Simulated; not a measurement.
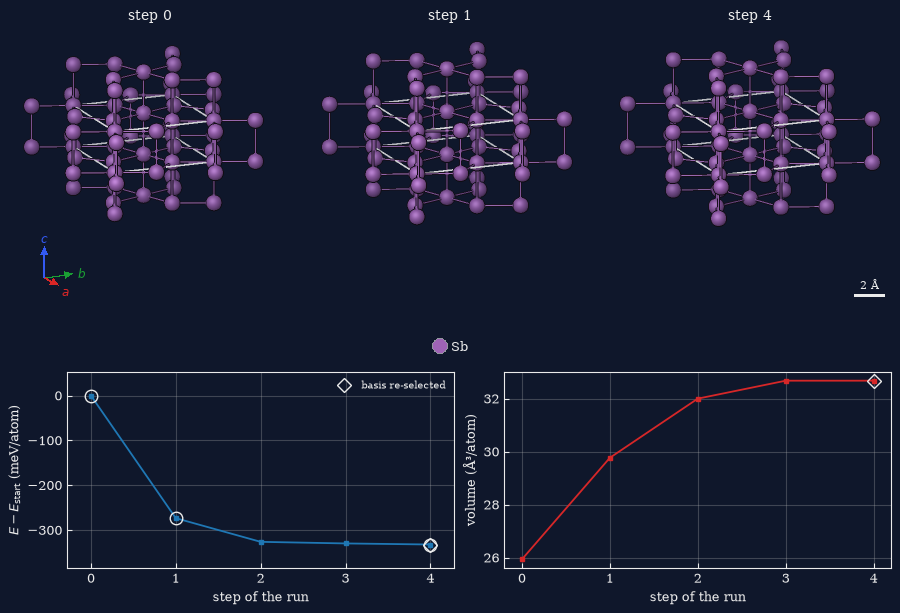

Frames of a relaxation of crystalline Sb (a generated structure, set up in P4/mbm) (coarse preliminary run), marked on the history of the run. A ball-and-stick model of the cell of the calculation, seen slightly off an axis.

Level of theory: DFT PBE, scalar-relativistic, plane waves, PAW. Set-up: plane-wave cutoff 420 eV; k-point mesh 4 × 4 × 6; occupations gaussian; smearing width 0.1 eV; no spin polarisation; cell and atoms relaxed; force threshold 0.04 eV/Å; at most 70 steps.

### Describe the path.

The energy falls by 332 meV per atom in 3 accepted moves (4 points after the start). Largest force component: 0.11 eV/Å at the start, 0.039 eV/Å at the end. The pressure goes from 18.28 to 0.33 GPa. The SCF was repeated once at an unchanged geometry on a basis and grid sized afresh for the cell, which shifted the energy by 2.4 meV per atom at most. The largest moves relative to the cell, 0.050 Å, are those of Sb atoms. The drawn cell changes as follows: a = b 7.322 → 7.991 Å (+9.1 %), c 2.902 → 3.070 Å (+5.8 %); the volume changes by +26.0 %. Among the contacts that change: Sb–Sb 2.842 → 3.122 Å, Sb–Sb 2.902 → 3.070 Å, Sb–Sb 2.834 → 2.994 Å. The space group stays P4/mbm (No. 127). Energy changes below include the shifts from bases selected anew. From step 0 to 1: volume +14.8 %, energy −273 meV per atom. From step 1 to 4: Sb atoms move most (0.03 Å), volume +9.8 %, energy −58.7 meV per atom.

The PBE cell relaxation behind this (6 atoms in its input) took 72 s of wall time on one thread of Arm Neoverse V1, with a peak memory of 0.51 GiB. The command was `dft run input.yaml --threads 1 --pin off --max-ram 2560MiB --backend cpu --events-out ev --progress --plain --runs-dir out`. The host was shared, so the time is rough. The program was a development build.
